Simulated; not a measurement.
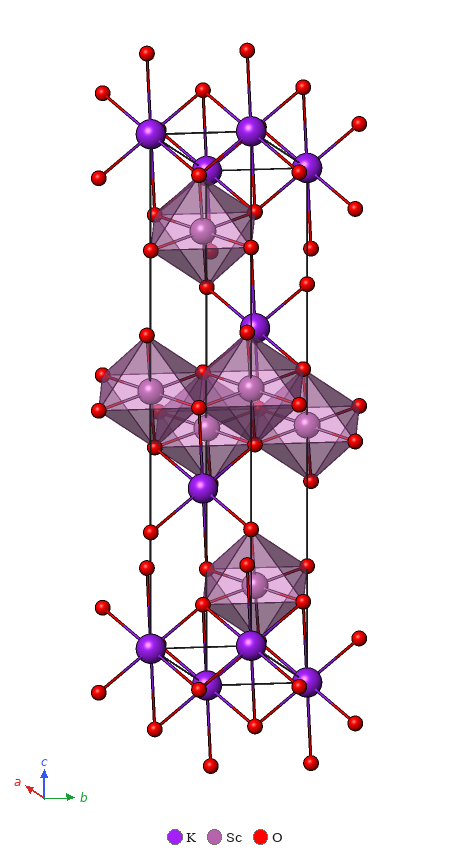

The crystal in a polyhedral representation, seen from a general direction. The frame is the conventional unit cell; atoms at its boundary are shown with their periodic copies. Some neighbours outside the box are added.

KScO2, space group R-3m (No. 166), a = 3.21 Å, b = 3.21 Å, c = 18.31 Å, α = 90.00°, β = 90.00°, γ = 120.00°.

Method used: DFT, PBE0, plane waves, PAW. It ran with a 420 eV plane-wave basis, k-points about 0.38 Å⁻¹ apart, no spin polarisation.

### How large a gap does the method give, if there is one?

An insulator at this level, with a gap of 6.11 eV, indirect; the smallest direct gap is 6.65 eV.

### Which way would the volume go on relaxing?

The computed pressure is -0.2 GPa (stretched: it would shrink).

The starting point was a structure type filled with these elements by a generator (whether the compound takes this form wasn't checked). Earlier steps of the study may have refined or changed the cell and positions. It went into a calculation with the program.

Run time: the PBE0 single point behind this (4 atoms in its input) took 1.9 min on 2 threads (processor not recorded). The program was a development build.
